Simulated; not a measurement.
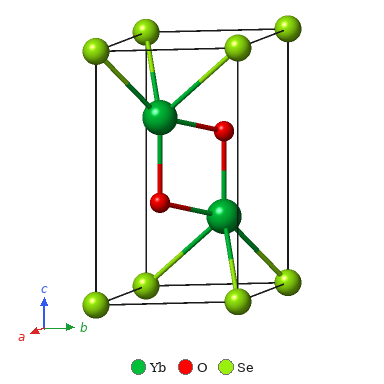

System: Yb₂SeO₂, space group P-3m1 (No. 164) (cell built by us, not taken from a database). The picture shows the conventional cell.

The given structure:
```yaml
crystal:
  lattice:
    - [3.76141, 0.00000, 0.00000]
    - [-1.88070, 3.25747, 0.00000]
    - [0.00000, 0.00000, 6.69556]
  atoms:
    - { symbol: Yb, position: [0.33333, 0.66667, 0.29044] }
    - { symbol: Yb, position: [0.66667, 0.33333, 0.70956] }
    - { symbol: O, position: [0.33333, 0.66667, 0.62630] }
    - { symbol: O, position: [0.66667, 0.33333, 0.37370] }
    - { symbol: Se, position: [0.00000, 0.00000, 0.00000] }
```

Method: plane-wave density functional theory, PAW datasets, Gaussian smearing 0.05 eV: exact-exchange functionals without U on one cell and mesh, beside the semilocal answer with the U of the atom table. All runs: collinear spin. The state reached is antiferromagnetic.

- k mesh: 6×6×4

The semilocal start, PBE+U, gives a gap of 0.06 eV; key: 1 = B3LYP; 2 = PBE0; 3 = HSE06 form (fraction 0.1); 4 = PBE0+D4.

What does the calculation give for the band gap by functional?

The least value, 0.000 eV, is that of no. 3, and the largest, 2.887 eV, that of no. 2 and no. 4.

```tsv
functional	band gap (eV)	pressure (GPa)	largest site moment (μB)
no. 1	1.796	4.4	0.97
no. 2	2.887	0.4	0.98
no. 3	0.000	2.3	0.88
no. 4	2.887	-2.4	0.98
```

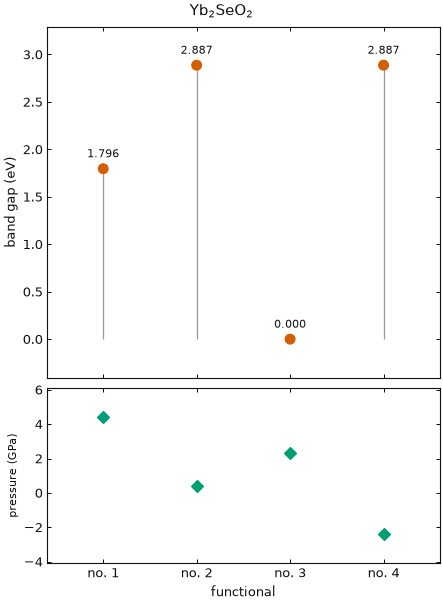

Keep in mind: a gap on the mesh alone may be smaller or close between its points; coarse k-point mesh; filled bands differ between k-points; no spin-orbit coupling, which matters for these elements; not tested for a lower state; state of the open shells carried from another run; stress loosely converged; the mesh of this hybrid run is coarse for a metal.

Run times: 5 timed runs behind this (inputs of 5 atoms) took 10 s to 8.2 min of wall time each (median 7.6 min), on 8 threads of Arm Neoverse N1. Of these: PBE+U single point, 10 s; B3LYP single point, 7.2 min; PBE0 single point, 8.2 min. Launch command: `dft run input.yaml --threads 8 --pin off --max-ram 12288MiB --backend cpu --events-out ev --progress --plain --runs-dir out`. The times give a sense of scale, and aren't a controlled comparison. The hosts were shared, so the times are rough. The program was a development build.
